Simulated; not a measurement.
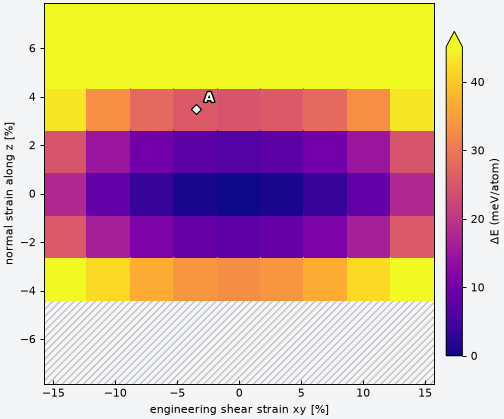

ThS (Fm-3m, No. 225; 2 atoms in the cell). The energy is mapped over two homogeneous strains (x, y and z along the cube axes). The first coordinate is: engineering shear strain xy; the second: normal strain along z. Nothing is relaxed (symmetry fixes all fractional coordinates). The grid has 9 × 9 points; 35 points were computed and 28 follow by symmetry. At 18 points there is no value. Points are written as (first, second). Energies are in meV/atom, from the lowest grid point. All numbers below come from DFT PBEsol, scalar-relativistic, plane waves, PAW. Settings: cutoff 420 eV, k-mesh 14×14×14, gaussian smearing 0.15 eV, no spin polarisation.

The picture shows one coloured cell a grid point, one colour for all values above the top of the scale, hatched blanks where no value was computed, the point A.

Is A at rest? If not, where is it pushed?

Answer. A, at (−3.5 %, 3.50 %), is not a stationary point. The computed force is 0.39 meV/atom for each 1 % towards larger values of engineering shear strain xy and 13 meV/atom for each 1 % towards smaller values of normal strain along z.

Timing: a run of the calculation behind this (2 atoms in its input) took 3.9 min on 2 threads of Arm Neoverse V2. The command was `dft run input.yaml --threads 2 --pin off --max-ram 5120MiB --backend cpu --events-out ev --progress --plain --runs-dir out`. The host was shared with other jobs. The program was a development build.
